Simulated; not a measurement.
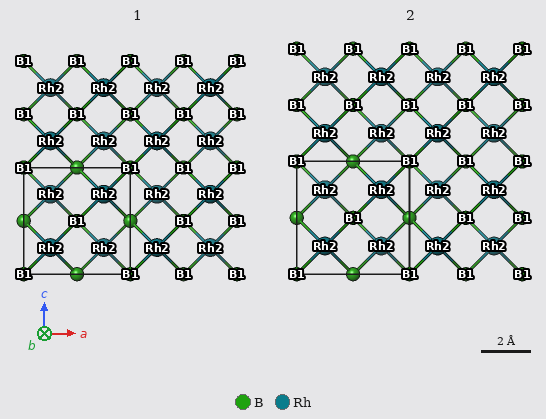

Two geometries of solid BRh (built on the zinc blende_216 type) (coarse preliminary run), drawn at one scale. One is the start of a relaxation, the other its converged end. A ball-and-stick model of the conventional cell (4 times the calculation's cell), repeated 2 × 1 × 2 with one cell outlined, seen along the b axis. Lengths and directions refer to the drawn axes.

Method: DFT PBE, scalar-relativistic, plane waves, PAW. (plane-wave cutoff 420 eV; k-point mesh 6 × 6 × 6; occupations gaussian; smearing width 0.1 eV; no spin polarisation; cell and atoms relaxed; force threshold 0.04 eV/Å; at most 70 steps)

### Which one is relaxed?

Structure 2 is the relaxed one. Case: zinc blende type (F-43m, No. 216). The energy falls by 236 meV per atom in 4 accepted moves (6 points after the start). All forces vanish by symmetry, so only the cell relaxes. Pressure: 44.95 GPa at the start and 0.02 GPa at the end. The SCF was repeated twice at an unchanged geometry on a basis and grid sized afresh for the cell, which shifted the energy by 3.8 meV per atom at most. The atoms keep their places relative to the cell (all moves are under 0.005 Å). The volume changes by +18.3 %, with a = b = c 4.407 → 4.660 Å (+5.8 %). Near-neighbour distances that change, for instance: B1–Rh2 1.908 → 2.018 Å. The space group stays F-43m (No. 216). The run took 6.1 s on 1 thread of Arm Neoverse V1, on a shared host, peak memory 0.27 GiB.
